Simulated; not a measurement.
AgRhO2: Wannier-function calculation (part 2 of 2)

AgRhO2 (R-3m, 4 atoms in the cell); maximally localised Wannier functions of HSE06 bands, plane waves, PAW, no spin polarisation; cutoff 420 eV, 6×6×6 k-mesh, fixed occupations. The structure was built on a prototype by a generator; it need not be a known phase. The geometry comes from this level: r2SCAN. It belongs to a series of runs on one base structure; here: metal d and anion p.

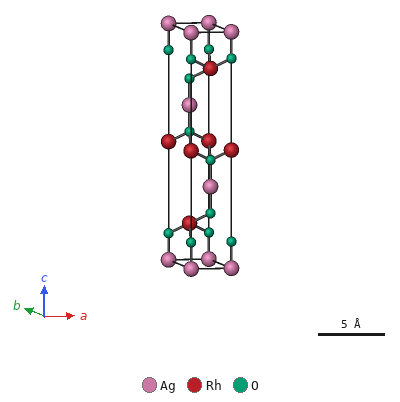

*The structure as given in the input (ball-and-stick view of the cell 3 times as large as that of the calculation, set on its symmetry axes, seen at an oblique angle). An atom can appear more than once, as a periodic image.*

### File bands.tsv, continued
```
# largest_residual_norms_ev = 3.177e-4 5.300e-4 9.993e-5 1.422e-4 1.444e-4 1.201e-4 2.036e-4 1.224e-4 2.910e-4 3.614e-4 1.032e-3 1.242e-3 1.226e-3 1.182e-3 2.541e-3 2.541e-3 2.098e-3 1.924e-3 1.783e-3 1.609e-3 1.199e-3 2.147e-3 2.176e-3 1.244e-3 1.336e-3 1.249e-3 1.291e-3 1.039e-3 1.990e-3 2.602e-3
0.000000	-95.493085	-82.469100	-57.667440	-57.632609	-57.632609	-48.953341	-48.953341	-48.861876	-21.240997	-19.713051	-8.193384	-6.669545	-6.669545	-5.304016	-4.362346	-4.362346	-3.596231	-3.546336	-3.546336	-2.593710	-2.593710	-1.879753	-1.879753	-0.890582	2.831886	4.956951	4.956951	7.493889	9.782574	13.003111
0.504370	-95.493091	-82.469130	-57.667465	-57.632614	-57.632614	-48.953414	-48.953414	-48.861640	-21.135334	-19.868850	-7.232600	-6.563918	-6.563918	-5.796902	-4.902975	-4.359167	-4.359167	-4.154396	-4.154396	-1.940830	-1.940830	-1.920682	-1.920682	-0.068505	3.831606	4.803534	4.803534	5.974880	10.365206	13.112352
1.811489	-95.487347	-82.451994	-57.685192	-57.679756	-57.662774	-49.087989	-49.072532	-48.822868	-20.162499	-20.014027	-6.868870	-6.638141	-6.181904	-5.814916	-4.941202	-4.766126	-4.196656	-4.003051	-3.661705	-2.900134	-1.909183	-1.682351	-0.490587	0.035367	4.165024	4.168361	6.549260	7.573635	9.792748	13.224569
2.161123	-95.487347	-82.451994	-57.685192	-57.679756	-57.662774	-49.087989	-49.072532	-48.822868	-20.162499	-20.014027	-6.868870	-6.638141	-6.181904	-5.814916	-4.941202	-4.766126	-4.196656	-4.003051	-3.661705	-2.900134	-1.909183	-1.682351	-0.490587	0.035367	4.165024	4.168361	6.549260	7.573635	9.792748	13.224569
2.897667	-95.487969	-82.453865	-57.702322	-57.663223	-57.651587	-49.138568	-48.994121	-48.826977	-20.304138	-19.965817	-7.496184	-6.551651	-5.789840	-5.668012	-5.254140	-5.227326	-4.675432	-3.065134	-3.060137	-2.661773	-1.634410	-1.073823	-0.935308	-0.653295	3.928102	4.323734	4.741198	7.540171	12.080161	12.803647
3.613165	-95.487333	-82.451962	-57.683989	-57.681151	-57.662756	-49.084529	-49.076481	-48.822793	-20.156197	-20.018759	-6.873480	-6.525378	-6.292417	-5.808300	-5.047313	-4.674373	-4.157505	-4.034637	-3.681015	-2.879034	-1.908745	-1.688710	-0.461199	0.019435	4.140709	4.164386	6.850396	7.303153	9.741312	13.119713
3.952808	-95.487333	-82.451962	-57.683989	-57.681151	-57.662756	-49.084529	-49.076481	-48.822793	-20.156197	-20.018759	-6.873480	-6.525378	-6.292417	-5.808300	-5.047313	-4.674373	-4.157505	-4.034637	-3.681015	-2.879034	-1.908745	-1.688710	-0.461199	0.019435	4.140709	4.164386	6.850396	7.303153	9.741312	13.119713
4.606367	-95.487969	-82.453864	-57.702317	-57.663236	-57.651589	-49.138538	-48.994108	-48.826934	-20.418379	-19.838583	-7.913947	-6.522775	-6.033109	-5.334351	-5.289638	-4.159093	-3.684701	-3.648292	-3.536405	-3.065004	-2.409277	-1.073742	-0.967325	-0.267088	3.993261	4.021534	4.899476	8.312615	10.490856	13.700063
7.200816	-95.487386	-82.452118	-57.688254	-57.675969	-57.662802	-49.096804	-49.061896	-48.823141	-20.194278	-19.987419	-7.042593	-6.484974	-6.335957	-5.590964	-5.089211	-4.501803	-4.308168	-3.882606	-3.770435	-2.949981	-1.995171	-1.571400	-0.561014	0.055735	4.176846	4.183854	6.245922	7.715493	10.082326	12.845037
8.887255	-95.489477	-82.458367	-57.681802	-57.664429	-57.646007	-49.084700	-48.982210	-48.837352	-20.496799	-19.997896	-7.607297	-6.177928	-6.037894	-5.992106	-5.098892	-4.190729	-4.135156	-3.816065	-3.482702	-3.312911	-2.252774	-1.167267	-0.822225	-0.328033	2.167010	4.781078	5.331741	9.255276	11.030446	13.056389
8.929846	-95.489741	-82.459150	-57.678180	-57.664646	-57.645020	-49.075142	-48.980100	-48.839175	-20.535633	-19.998334	-7.586208	-6.205891	-6.058572	-5.953634	-5.067668	-4.226129	-4.156239	-3.783651	-3.549038	-3.294957	-2.337826	-1.224479	-0.813503	-0.285806	2.170447	4.771488	5.293630	9.080918	11.463432	12.843072
```

### File wannier.spreads.toml
```
omega_i_ang2 = 14.804636828359548
omega_d_ang2 = 0.010693708033638737
omega_od_ang2 = 0.5216440084233487
omega_total_ang2 = 15.336974544816536
least_projectability = 0.519507174728326
b_vectors_match_mmn = true
n_iter = 51
converged = true
rejected_fitted_steps = 2

[[wannier]]
r = [0.00000001940266054265966, -0.0000000043235504790969, -0.00000000003797078651608703]
spread = 0.6617181700157669

[[wannier]]
r = [0.00000000099052161992695, 0.0000000031058966672317214, 0.0000000000705275034662466]
spread = 0.6617230041527141

[[wannier]]
r = [0.000000021004937298643123, -0.000000005410523319472339, 9.343113286346783]
spread = 0.8155686697194966

[[wannier]]
r = [-0.000000026488784750216284, 0.000000017151419331221104, 9.343113245585432]
spread = 0.8157411918614486

[[wannier]]
r = [-0.00000017233876016215302, 0.000000001717120818110303, -0.00000000005574658359948354]
spread = 0.8434303436360141

[[wannier]]
r = [-0.000000059314571211242755, -0.00000005477926101760035, 0.0000000006895733894838256]
spread = 0.8434471135917379

[[wannier]]
r = [-0.00000006687580569974532, 0.00000007131674435129261, -0.0000000006922477040502234]
spread = 0.8434554066319935

[[wannier]]
r = [0.00038584214361591767, -0.009456942945472968, 2.113492586607143]
spread = 0.8883809456743004

[[wannier]]
r = [-0.0002987482226163592, 0.009459024442431477, 16.572733866359766]
spread = 0.8883811788641083

[[wannier]]
r = [0.0002577188863633006, -0.010310189419752628, 16.57277131764893]
spread = 0.8883852485679995

[[wannier]]
r = [-0.00033076904887266825, 0.010307220537690776, 2.1134552427860216]
spread = 0.8883854813644323

[[wannier]]
r = [-0.00000004320206650648918, -0.0000000067251246785359335, 9.343113224441773]
spread = 0.9158573959295069

[[wannier]]
r = [-0.000051438740119351945, -0.0007166270970927836, 1.925387171406343]
spread = 1.1250545428948704

[[wannier]]
r = [0.00003959061555357074, 0.0007173726689136937, 16.760839333698026]
spread = 1.125054544322552

[[wannier]]
r = [0.0000000259050647391114, 0.0000000006611099547107477, 9.343113235032009]
spread = 1.5661365129195417

[[wannier]]
r = [0.000000044677822518192934, -0.000000006764267705752632, 9.343113273401697]
spread = 1.5662547946740801

[[curvature_check]]
after_line_search = 17
omega_tilde_before_ang2 = 0.5360938245800874
krylov_steps = 59
lowest_ritz_value_ang2 = -0.014859985006736612
residual_ang2 = 6.636031418096117e-17
settled = true
first_negative_step = 5
curvature_along_ang2 = -0.014001167335187071
angle_rad = 0.840909948276936
omega_tilde_after_ang2 = 0.5325235925967864
outcome = "escaped"

[[curvature_check]]
after_line_search = 51
omega_tilde_before_ang2 = 0.5323377164569875
krylov_steps = 60
lowest_ritz_value_ang2 = -2.6487275513356447e-6
residual_ang2 = 6.771529377431977e-17
settled = true
first_negative_step = 9
curvature_along_ang2 = -2.6403169374308423e-6
angle_rad = 0.0455248413230247
omega_tilde_lowest_ang2 = 0.5323377099547699
outcome = "no-descent"
```

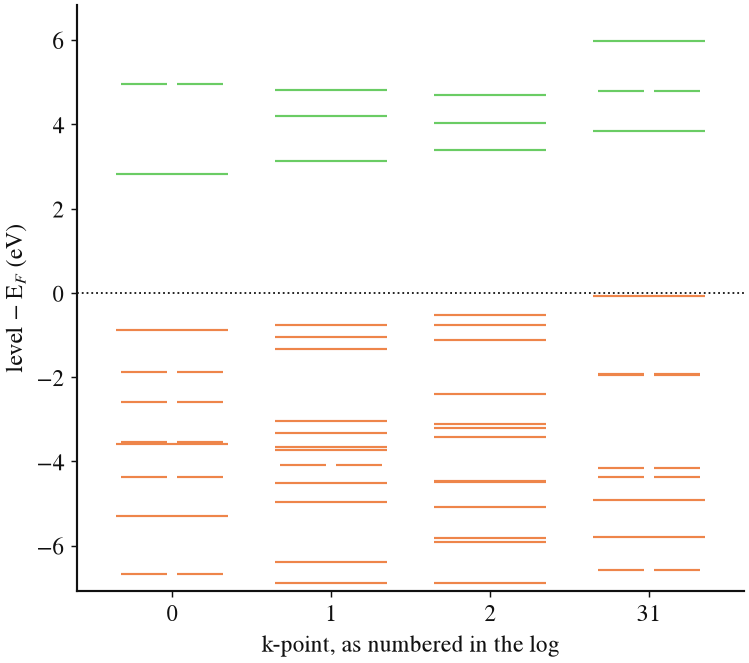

*Kohn–Sham levels near the Fermi level (dotted) at the few k-points that the log prints; levels within 0.02 eV of each other stand side by side.*

Among these points the highest filled and lowest empty levels are 2.90 eV apart; the gap on the full mesh, 2.24 eV, has an edge at a point that isn't printed.

The run was set up as follows.

### Input file
```yaml
crystal:
  lattice:
    - [1.5372360577, 0.8875236517, 6.2287421687]
    - [-1.5372360577, 0.8875236517, 6.2287421687]
    - [0.0, -1.7750473035, 6.2287421687]
  atoms:
    - { symbol: Ag, position: [0.0, 0.0, 0.0] }
    - { symbol: Rh, position: [0.5, 0.5, 0.5] }
    - { symbol: O, position: [0.112579409, 0.112579409, 0.112579409] }
    - { symbol: O, position: [0.887420591, 0.887420591, 0.887420591] }
kpoints:
  mp_grid: { grid: [6, 6, 6] }
  band_path:
    path:
      - [0.0, 0.0, 0.0]
      - [0.5, 0.5, 0.5]
      - [0.8197980328, 0.1802019672, 0.5]
      - [0.5, -0.1802019672, 0.1802019672]
      - [0.5, 0.0, 0.0]
      - [0.3401009836, -0.3401009836, 0.0]
      - [0.6598990164, 0.0, 0.3401009836]
      - [0.5, 0.0, 0.5]
      - [-0.010417, 0.354167, -0.369792]
      - [0.096354, 0.414062, 0.414062]
      - [0.1, 0.4, 0.4]
    npoints: 1
hamiltonian:
  xc: hse06
scf:
  occupations: { method: fixed }
  n_extra_bands: 6
output:
  forces: false
  stress: false
  eigenvalues: true
  wannier:
    kmesh: [6, 6, 6]
    projections:
      - { species: Rh, l: d, shell: 4 }
      - { species: Ag, l: d, shell: 4 }
      - { species: O, l: p, shell: 2 }
    minimise: true
    write_hr: true
    conv_tol: 1.0e-08
    max_iter: 3000
```

### File wannier.win
```
! dft wannier90 interface
! projections by site (counted from 0) and shell: 1 4D, 0 4D, 2 2P, 3 2P
! states of the run's bands (counted from 1): 11-24, combinations of 25-27
! their least projectability: 0.5195
num_bands = 16
num_wann  = 16
num_iter  = 2000
conv_tol = 1e-8
conv_window = 5
guiding_centres = true
ws_search_size = 3 2 2
write_hr = true

begin unit_cell_cart
Ang
       1.5372360577105995       0.8875236517105469        6.228742168702375
      -1.5372360577105995       0.8875236517105469        6.228742168702375
                      0.0      -1.7750473034710943         6.22874216869525
end unit_cell_cart

begin atoms_frac
Ag                       0.0                      0.0                      0.0
Rh                       0.5                      0.5                      0.5
O                0.112579409              0.112579409              0.112579409
O                0.887420591              0.887420591              0.887420591
end atoms_frac

mp_grid = 6 6 6
```

Launch command:
```bash
dft run input.yaml --threads 4 --pin off --max-ram 3686MiB --backend cpu --events-out ev --progress --plain --runs-dir out
```

### Summary

| quantity | value |
| --- | --- |
| outcome | converged |
| space group (tolerance 0.01 Å) | R-3m (166) |
| electrons treated | 48 |
| free energy | −15130.5763 eV |
| total spread of the Wannier functions | 15.337 Å² |
| Fermi energy | 12.139 eV |
| gap on the k-point mesh | 2.24 eV |
| hardware | 4 threads of Arm Neoverse V1, 24 GiB of memory available, shared host |
| wall time | 8 min (CPU time 30 min) |
| peak memory | 2.6 GiB |
